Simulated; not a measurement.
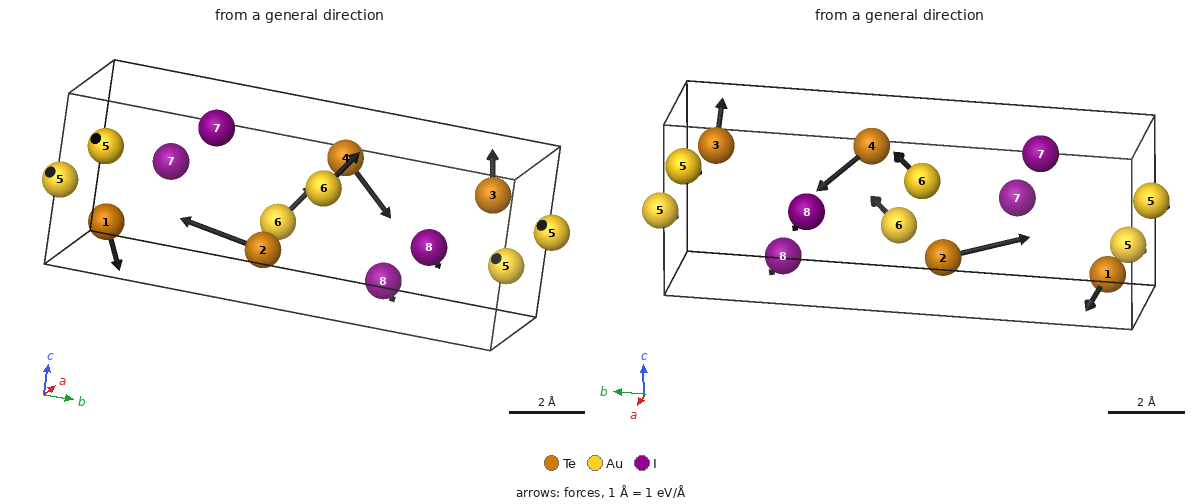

Crystal structure, spheres-only style, seen from two general directions. One simulation cell is outlined, and atoms on its boundary appear in each equivalent place. The arrows are the computed forces on the atoms.

System: Te₂AuI. The calculation used DFT, PAW plane waves, PBE, with 420 eV cutoff, k-grid 5×2×4, cold smearing of 0.098 eV, no spin polarisation.

Could this be the end point of a relaxation?

No. The atoms still feel forces of up to about 1.9 eV/Å, far above a usual threshold of 0.01 to 0.03 eV/Å.

Which atom has the biggest force on it?

Te2, about 1.9 eV/Å.

Note that this is a known structure type with the cell strained and the atoms shaken on purpose, and that it hasn't been relaxed. An electronic-structure calculation with the program was run on it.

Cost: the run behind this (8 atoms in its input) needed 1.8 min of wall time on 2 threads (processor not recorded). The program was a development build.
